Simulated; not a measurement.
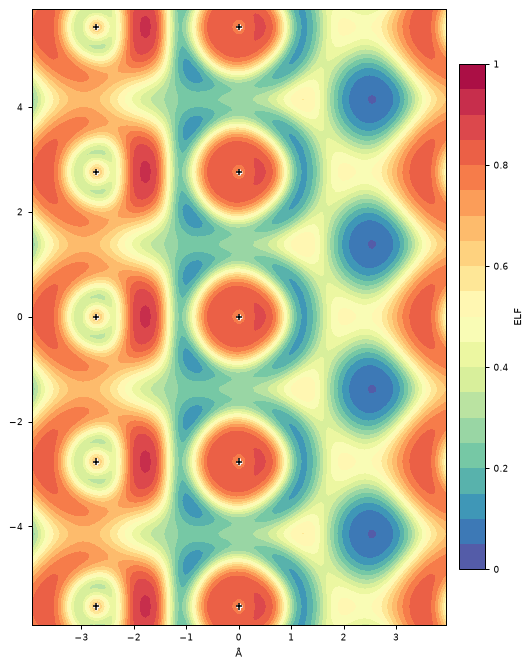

The ELF on a plane through atoms (crosses mark nuclei in the plane).

Level of theory: DFT PBE, scalar-relativistic, plane waves, PAW.

Candidates:
A. MnGa, a = 5.00 Å, b = 5.00 Å, c = 5.00 Å, α = 90.00°, β = 90.00°, γ = 90.00°. Space group Fm-3m; a structure generated by program, which may or may not match a known phase; spin-polarised.
B. TaBiO$_{4}$, a = 6.35 Å, b = 7.40 Å, c = 5.17 Å, α = 90.00°, β = 90.00°, γ = 90.00°. Space group Cmm2; a structure generated by program, which may or may not match a known phase.
C. Hf$_{3}$Si$_{2}$, a = 3.91 Å, b = 3.91 Å, c = 7.20 Å, α = 90.00°, β = 90.00°, γ = 90.00°. Space group P4mm; a structure generated by program, which may or may not match a known phase.

Question: Which candidate gave the map?

Answer: Candidate C: Hf$_{3}$Si$_{2}$ on the (11̄0) plane of the conventional cell, which holds Hf and Si. Hf–Si (2.72 Å): the ELF peaks at about 0.90 in the valence shell of Si, 1.0 Å from its nucleus, and is about 0.55 at the midpoint. Hf–Hf (2.76 Å): the ELF is about 0.30 at the midpoint (no localised pair shows between them).

Timing: 3 timed runs behind this (PBE cell relaxation; inputs of 2 to 6 atoms) needed 86 s to 8 min of wall time each, on one thread of various Arm Neoverse and Intel Xeon processors. The hosts were shared with other jobs. The program was a development build.
